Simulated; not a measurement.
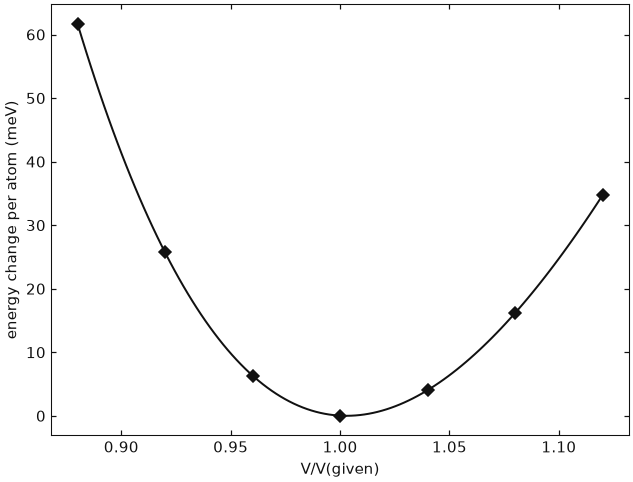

The plot gives the computed energy change per atom against V/V(given).

Computed with an electronic-structure code: plane-wave DFT, scalar-relativistic PAW made under PBE with cores redone for the functional, no dispersion; the given relaxed cell is scaled uniformly, energy at zero smearing counts from the unscaled cell, pressure at the given Fermi-Dirac smearing is positive in compression. Level: r2SCAN, no spin polarisation.

For which of these solids was it computed?
A. Co, Pm-3m (No. 221), 11.4 Å³/atom
B. Re, P6/mmm (No. 191), 14.9 Å³/atom
C. Zn, Pm-3m (No. 221), 17.2 Å³/atom
D. Bi, P6_3/mmc (No. 194), 31.3 Å³/atom

C, Zn: energy change per atom from 0.00 meV to 61.67 meV, V0 17.25 Å³/atom, B0 58.9 GPa. The others give: Bi, energy change per atom from 0.00 meV to 92.90 meV, V0 31.17 Å³/atom, B0 55.5 GPa; Co, energy change per atom from 0 meV to 128 meV, V0 11.39 Å³/atom, B0 208 GPa; Re, energy change per atom from 0 meV to 310 meV, V0 14.93 Å³/atom, B0 370 GPa.

For Co, limits of the calculation: held non-magnetic: a magnetic state may lie lower.

Cost: 28 timed runs behind this (r2SCAN equation of state) took 3.7 to 44 s of wall time each (median 13 s), on one thread of Intel Xeon Platinum 8259CL (Skylake/Cascade Lake). The hosts were shared, so the times are rough. The program was a development build.
